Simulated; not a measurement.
## Single-point calculation, with input and output: BAs

The run: single-point calculation of BAs (P6/mmm, 6 atoms in the cell). Method and program: DFT PBE, scalar-relativistic, plane waves, PAW, no spin polarisation.

The structure was built on a prototype by a generator; it need not be a known phase. It belongs to a series of runs on one base structure; here: CoSn type (P6/mmm, No. 191). Figures and captions count atoms from 1; the log counts them from 0 in places.

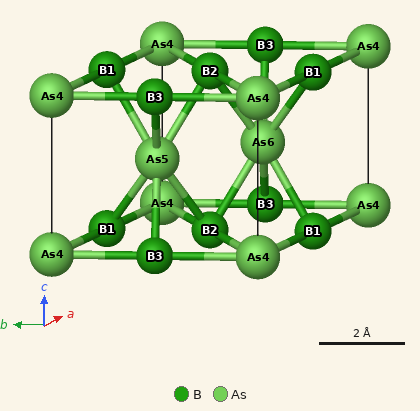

Fig. 1: The structure (ball-and-stick view of the cell of the calculation, seen at an oblique angle; atoms are numbered from 1 in the order of the input).

### Input file
```yaml
crystal:
  lattice:
    - [4.8977363618, 0.0, 0.0]
    - [-2.4488681809, 4.2415641104, 0.0]
    - [0.0, 0.0, 3.9515827465]
  atoms:
    - { symbol: B, position: [0.5, 0.0, 0.0] }
    - { symbol: B, position: [0.5, 0.5, 0.0] }
    - { symbol: B, position: [0.0, 0.5, 0.0] }
    - { symbol: As, position: [0.0, 0.0, 0.0] }
    - { symbol: As, position: [0.3333333333, 0.6666666667, 0.5] }
    - { symbol: As, position: [0.6666666667, 0.3333333333, 0.5] }
basis:
  ecutwfc: 420
kpoints:
  mp_grid: { grid: [6, 6, 4] }
hamiltonian:
  xc: pbe
scf:
  occupations: { method: gaussian, width: 0.1 }
  lower_state_search: "off"
output:
  forces: true
  stress: true
  eigenvalues: true
```

Run as:
```bash
dft run input.yaml --threads 1 --pin off --max-ram 2560MiB --backend cpu --events-out ev --progress --plain --runs-dir out
```

### Log
```
Engine: dft, aarch64-unknown-linux-gnu
Pseudopotentials: kind: paw
Pseudopotential: B, paw, valence charge 3, recommended cutoff 420 eV (normal), B.paw
Pseudopotential: As, paw, valence charge 15, recommended cutoff 420 eV (normal), As.paw
Functional definition: PBE
  parameter kappa = 0.804
  parameter beta = 0.06672455060314922
  exchange = pbe_x(kappa = kappa, mu = beta*pi^2/3)
  correlation = pbe_c(beta = beta)
Crystal: 6 atoms, lattice volume = 82.090 Å³
Basis set: ecut = 420 eV, 1663 PW (Γ), exchange–correlation on 72×72×54 points (8 copies of the dense FFT grid, shifted against one another)
Bands: 33, of which v1, the nominal top of the filled ones, is band 27 counted from 1 (26 counted from 0)
Symmetry: 24 space group operations
Space group: P6/mmm (ITA 191), of the structure as read, at distance tolerance 4.3e-5 Å
k-points: 21 of 144
Non-local potential: B, projectors of the file, l = 0: 2, l = 1: 2, l = 2: 1
Non-local potential: As, projectors of the file, l = 0: 2, l = 1: 2, l = 2: 3, l = 3: 1
PAW form: soft (Blöchl's): semilocal exchange-correlation on the pseudo side does not see the compensation charge
PAW one-centre angular grid: B, 110 points (default); XC on 64 Gauss nodes
PAW one-centre angular grid: As, 590 points (default); XC on 64 Gauss nodes
Initial density: superposition of atomic densities (neutral atoms: chi_scale 0, normalization atom), corrected by the library's trained network
Initial wavefunctions: pseudopotential atomic-orbital guess
Functional: x = pbe(κ = 0.804, μ = 0.2195149727645171), c = pbe(β = 0.06672455060314922)
SCF iter   1: F=—  HF=-15027.524598 eV  |F-HF|=—  |Δ(HF+E_count)|=         —  Δρ=4.06e-3  dr2=2.03e-2  ethr=1.77e-3  ⟨swp⟩=5.1  Hψ=2622  notcnv=0
preconditioner: auto → Kerker (q_TF=auto, 2.544 Å⁻¹)  [metal: Δε(μ)=0.017 eV  Ē_g=8.406 eV  σ=0.100 eV  W_gap=0.09  n_scr=20 (ndim 8)  ℏωp=20.1 eV  f_vac=0.000  D(μ)=3.15/eV (n_scr^D=26)]
SCF iter   2: F=—  HF=-15027.521347 eV  |F-HF|=—  |Δ(HF+E_count)|=   3.25e-3  Δρ=2.18e-3  dr2=4.63e-3  ethr=3.76e-5  ⟨swp⟩=1.0  Hψ=861  notcnv=0
SCF iter   3: F=—  HF=-15027.520792 eV  |F-HF|=—  |Δ(HF+E_count)|=   5.55e-4  Δρ=4.30e-4  dr2=1.29e-4  ethr=8.58e-6  ⟨swp⟩=2.0  Hψ=840  notcnv=0
SCF iter   4: F=—  HF=-15027.520783 eV  |F-HF|=—  |Δ(HF+E_count)|=   9.07e-6  Δρ=1.13e-4  dr2=1.62e-5  ethr=2.39e-7  ⟨swp⟩=2.0  Hψ=1238  notcnv=0
SCF iter   5: F=—  HF=-15027.520765 eV  |F-HF|=—  |Δ(HF+E_count)|=   1.82e-5  Δρ=5.02e-5  dr2=1.67e-6  ethr=3.01e-8  ⟨swp⟩=2.0  Hψ=1238  notcnv=0
SCF iter   6: F=—  HF=-15027.520765 eV  |F-HF|=—  |Δ(HF+E_count)|=   3.96e-8  Δρ=1.36e-5  dr2=1.08e-7  ethr=3.09e-9  ⟨swp⟩=2.0  Hψ=1190  notcnv=0
SCF iter   7: F=—  HF=-15027.520765 eV  |F-HF|=—  |Δ(HF+E_count)|=   1.82e-8  Δρ=3.63e-6  dr2=1.99e-8  ethr=1.85e-10  ⟨swp⟩=6.7  Hψ=2799  notcnv=0
SCF iter   8: F=-15027.520765 eV  HF=-15027.520765 eV  |F-HF|=9.82e-11  |Δ(HF+E_count)|=   4.48e-8  Δρ=1.59e-6  dr2=2.25e-9  ethr=3.68e-11  ⟨swp⟩=3.9  Hψ=2136  notcnv=0
SCF 1 converged in 8 iterations: F = -15027.520765 eV  dr2 = 2.25e-9
  greatest PAW one-centre occupation: 0.999 electrons in one spin orbital (limit 2), on the As atom at site 5 (counted from 0), in its partial waves of l = 2
SCF converged after 8 iterations
Free energy (F): -15027.520765 eV
Harris-Foulkes:  -15027.520765 eV  (|F-HF|=9.82e-11)
Internal energy: -15027.504140 eV  (E = F + TS)
E sigma→0 (E₀):  -15027.512452 eV
Entropy (-TS):   -0.016625 eV (-2.771 meV/atom)
Fermi energy:    11.479401 eV
--- Per-component energies (eV) ---
  E_band       = -619.999949
  E_kinetic    = 430.624625
  E_local      = -4916.260270  (includes V_loc(G=0)·N_el)
  E_nonlocal   = -1971.177005
  E_hartree    = 2745.415488
  E_xc         = -329.293996
  E_vxc        = -345.978766  (∫ρ·V_xc dr)
  E_paw        = -5738.483938  (= ΣΔE_a)
  E_vpaw       = 691.962267  (= ΣTr[D̂ρ^β])
  E_aug_tail   = 0.000016  (compensation charges beyond the density's cutoff)
  E_ewald      = -5248.329060
  E_smearing   = -0.016625  (= −TS)
  E_closure    = -0.000000  (closes the sum)
  Σ components = -15027.520765   (vs F -15027.520765, Δ=0.00e0)
--- Forces (eV/Å), atoms counted from 1 ---
  atom   1  B      0.00000000    -0.00000000     0.00000000
  atom   2  B      0.00000000    -0.00000000     0.00000000
  atom   3  B      0.00000000     0.00000000     0.00000000
  atom   4  As     0.00000000    -0.00000000     0.00000000
  atom   5  As     0.00000000     0.00000000     0.00000000
  atom   6  As     0.00000000    -0.00000000     0.00000000
  max |Σ_I F_I| component: 1.16e-18 eV/Å
--- Stress (GPa, compression-positive) ---
        0.322488       0.000000       0.000000
        0.000000       0.322488       0.000000
        0.000000       0.000000      -2.312284
  P = ⅓ Tr σ = -0.5558 GPa (-5.558 kbar)
--- Band table (eV; the first three rows and the last of 21) ---
  k-point 0: bands = ["-25.0354", "-25.0354", "-25.0189", "-25.0153", "-25.0153", "-25.0136", "-25.0136", "-25.0010", "-25.0010", "-24.9943", "-24.5853", "-24.5853", "-24.5323", "-24.5323", "-24.5178", "-4.0689", "1.1008", "1.3951", "4.6272", "4.6272", "5.0852", "5.3875", "5.3875", "7.3051", "10.2966", "11.2288", "12.0145", "12.0145", "12.5791", "12.9775", "12.9775", "13.5488", "13.5488"]
  k-point 1: bands = ["-25.0354", "-25.0354", "-25.0178", "-25.0156", "-25.0156", "-25.0136", "-25.0136", "-25.0012", "-25.0012", "-24.9931", "-24.5852", "-24.5852", "-24.5325", "-24.5325", "-24.5172", "-3.5531", "0.1788", "1.6077", "4.1788", "5.1144", "5.1144", "5.7015", "5.7015", "6.8109", "9.1909", "9.1909", "10.2290", "11.4418", "12.1248", "12.1248", "15.6417", "16.2508", "16.2508"]
  k-point 2: bands = ["-25.0354", "-25.0354", "-25.0167", "-25.0159", "-25.0159", "-25.0136", "-25.0136", "-25.0015", "-25.0015", "-24.9919", "-24.5852", "-24.5852", "-24.5326", "-24.5326", "-24.5166", "-2.2718", "-1.7681", "2.5208", "4.1694", "4.7465", "6.1016", "6.1016", "6.1949", "6.1949", "7.1688", "7.1688", "9.7926", "10.9180", "10.9180", "15.1717", "16.7263", "16.7520", "17.0541"]
  k-point 20: bands = ["-25.0491", "-25.0313", "-25.0313", "-25.0173", "-25.0087", "-25.0087", "-25.0000", "-24.9996", "-24.9974", "-24.9974", "-24.5853", "-24.5853", "-24.5327", "-24.5327", "-24.5166", "-0.5903", "-0.5903", "-0.2016", "1.2944", "1.2944", "4.7277", "8.2693", "8.2693", "8.4736", "10.0032", "10.0032", "10.3151", "14.3072", "14.5186", "14.5186", "15.0210", "15.3911", "15.4137"]
```

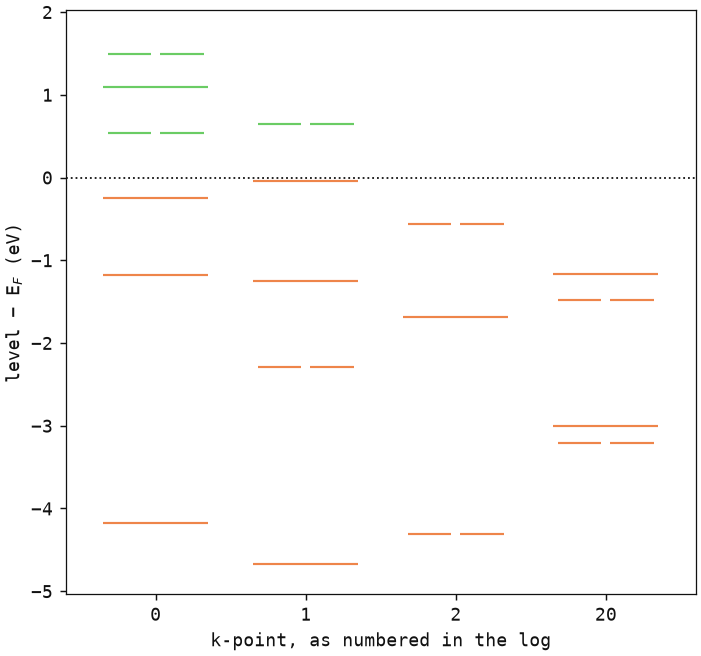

Fig. 2: Kohn–Sham levels near the Fermi level (dotted) at the few k-points that the log prints; levels within 0.02 eV of each other stand side by side. The system is metallic on the full mesh.

### Summary

- outcome: converged
- space group (tolerance 0.01 Å): P6/mmm (191)
- electrons treated: 54
- free energy: −15027.5208 eV
- Fermi energy: 11.479 eV
- gap on the k-point mesh: none (metallic)
- pressure: −0.56 GPa
- largest force (length of the vector): under 0.001 eV/Å
- hardware: 1 thread of Arm Neoverse V2, 24 GiB of memory available, shared host
- wall time: 3.5 s
- peak memory: 0.34 GiB
